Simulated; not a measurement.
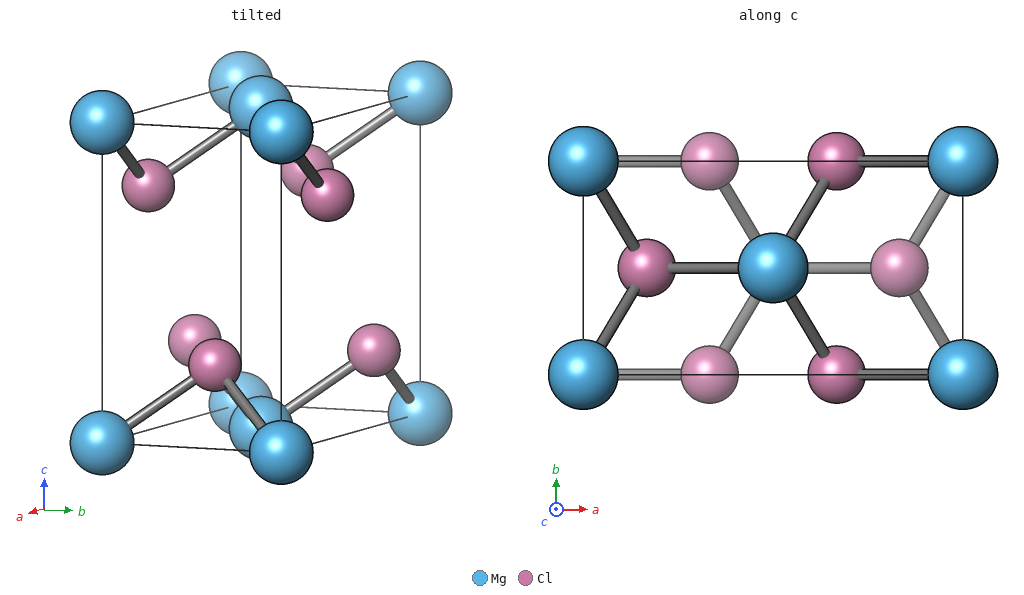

Ball-and-stick drawing of the structure, looking slightly off an axis and along the c axis. The wireframe shows the conventional unit cell.

MgCl2, space group C2/m (No. 12), a = 6.274 Å, b = 3.526 Å, c = 5.829 Å, α = 90.00°, β = 90.00°, γ = 90.00°. The structure comes from a structure type filled with these elements by a generator (whether the compound takes this form wasn't checked). The cell was then strained or its atoms displaced on purpose. The program was used for an electronic-structure calculation on it.

This one geometry was computed with an electronic-structure code (DFT, plane waves, PAW) at three levels of theory: HSE06, r2SCAN and PBE.

How does the band gap change with the level of theory?

Answer. PBE: a gap of 5.72 eV, direct; r2SCAN: a gap of 6.59 eV, direct; HSE06: a gap of 7.13 eV, direct.

Collect the results in a table.

Answer.
| level | cutoff (eV) | k-mesh of the run's cell | gap (eV) | pressure (GPa) |
| --- | --- | --- | --- | --- |
| HSE06 | 420 | 6×6×4 | 7.13 | 1.9 |
| r2SCAN | 500 | 12×12×4 | 6.59 | 1.7 |
| PBE | 420 | 12×12×4 | 5.72 | 3.1 |

Gaps are taken on the k-mesh, the band path or extra points of each run.

Wall-clock times with 3 atoms in the input: PBE single point, 2.3 s; r2SCAN single point, 5.5 s; HSE06 single point, 29 s. They ran on 4 threads of Arm Neoverse V2. Each time covers all that its run computed. The hosts were shared with other jobs. The program was a development build.
